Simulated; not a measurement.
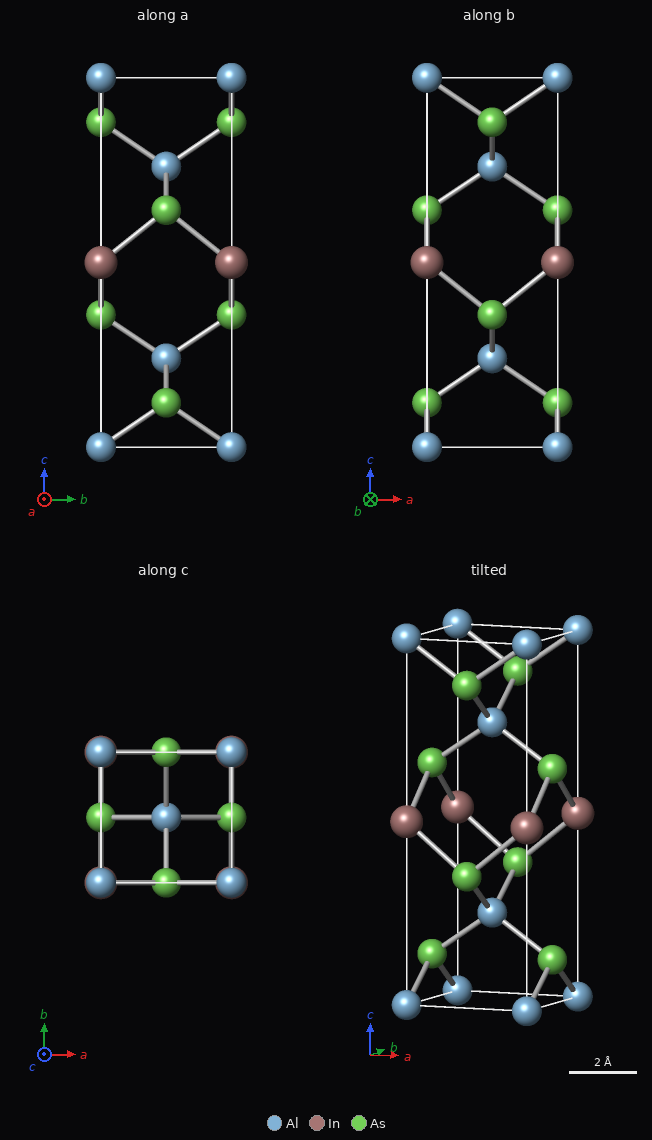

An orthographic ball-and-stick view of the structure, along the a axis, along the b axis, along the c axis and slightly off an axis. The conventional unit cell is outlined; an atom on or near a face, edge or corner is repeated at each equivalent position.

Lattice parameters: a = 3.9558 Å, b = 3.9558 Å, c = 11.1900 Å, α = 90.000°, β = 90.000°, γ = 90.000°.

> Transcribe the picture into a CIF in P1 with every atom of the cell, with free fractional coordinates to two decimals.

```cif
data_structure
_symmetry_space_group_name_H-M 'P 1'
_symmetry_Int_Tables_number 1
_cell_length_a 3.9558
_cell_length_b 3.9558
_cell_length_c 11.1900
_cell_angle_alpha 90.000
_cell_angle_beta 90.000
_cell_angle_gamma 90.000
_cell_volume 175.11
loop_
_atom_site_label
_atom_site_type_symbol
_atom_site_fract_x
_atom_site_fract_y
_atom_site_fract_z
_atom_site_occupancy
Al1 Al 0.50 0.50 0.24 1
Al2 Al 0.00 0.00 0.00 1
Al3 Al 0.50 0.50 0.76 1
In1 In 0.00 0.00 0.50 1
As1 As 0.00 0.50 0.12 1
As2 As 0.50 0.00 0.88 1
As3 As 0.00 0.50 0.64 1
As4 As 0.50 0.00 0.36 1
```

Its origin is a structure type filled with these elements by a generator (whether the compound takes this form wasn't checked). It was relaxed at fixed volume with the program, DFT PBE, scalar-relativistic, plane waves, PAW.

At this level of theory the run's own cell isn't at rest (compressed, at 11 GPa), so its distances can differ from those at equilibrium, the more so the softer the solid.

Time and hardware: the PBE fixed-volume relaxation behind this (8 atoms in its input) took 25 s (wall time) on 4 threads of Intel Xeon Platinum 8375C (Ice Lake), with a peak memory of 0.72 GiB. The command was `dft run input.yaml --threads 4 --pin off --max-ram 8192MiB --backend cpu --events-out ev --progress --plain --runs-dir out`. The host was shared, and the program was a development build.
